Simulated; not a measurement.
System: Al, space group Pm-3m (No. 221).

Structure:
```cif
data_structure
_symmetry_space_group_name_H-M 'P 1'
_symmetry_Int_Tables_number 1
_cell_length_a 2.7353
_cell_length_b 2.7353
_cell_length_c 2.7353
_cell_angle_alpha 90.000
_cell_angle_beta 90.000
_cell_angle_gamma 90.000
_cell_volume 20.46
loop_
_atom_site_label
_atom_site_type_symbol
_atom_site_fract_x
_atom_site_fract_y
_atom_site_fract_z
_atom_site_occupancy
Al1 Al 0.00000 0.00000 0.00000 1
```

Method: plane-wave DFT, scalar-relativistic PAW made under PBE with cores redone for the functional, no dispersion; the given relaxed cell is scaled uniformly, energy at zero smearing counts from the unscaled cell, pressure at the given Fermi-Dirac smearing is positive in compression. Level: revPBE, no spin polarisation.

- wave cutoff: 420 eV
- smearing width: 0.1 eV
- k mesh: 13×13×13

V(given) is 20.46 Å³/atom.

Describe the result: the energy change per atom and pressure against V/V(given). The V/V(given) takes the values 0.88, 0.92, 0.96, 1.00, 1.04, 1.08, 1.12.

A third-order Birch–Murnaghan fit gives V0 = 20.42 Å³/atom, B0 = 55.6 GPa and B′ = 4.5. The energy change per atom is 62.43 meV at V/V(given) 0.88 and 42.84 meV at 1.12; the lowest computed point is at V/V(given) 1.00 (0.00 meV). The pressure falls from 9.35 GPa at V/V(given) 0.88 to −4.85 GPa at 1.12, and changes sign near 1.00.

| V/V(given) | energy change per atom (meV) | pressure (GPa) |
| --- | --- | --- |
| 0.88 | 62.43 | 9.35 |
| 0.92 | 25.14 | 5.54 |
| 0.96 | 5.53 | 2.45 |
| 1.00 | 0.00 | −0.03 |
| 1.04 | 5.82 | −2.01 |
| 1.08 | 20.74 | −3.60 |
| 1.12 | 42.84 | −4.85 |

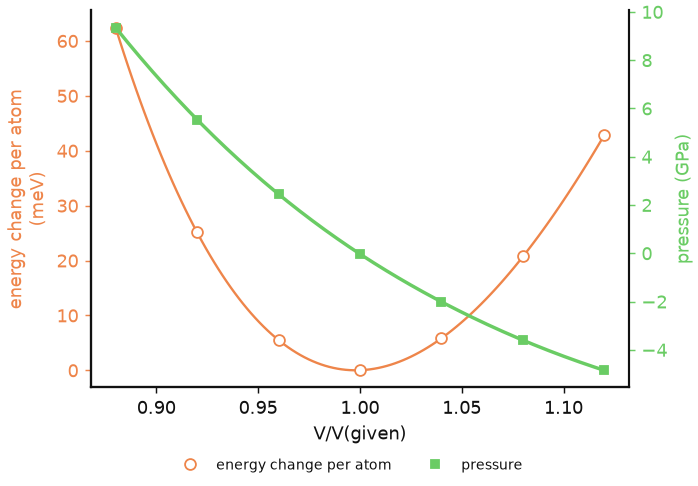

Cost: 7 timed runs behind this (revPBE equation of state) took 0.52 to 1.1 s of wall time each (median 0.69 s), on 2 threads of Arm Neoverse V1. The hosts were shared, so the times are rough. The program was a development build.
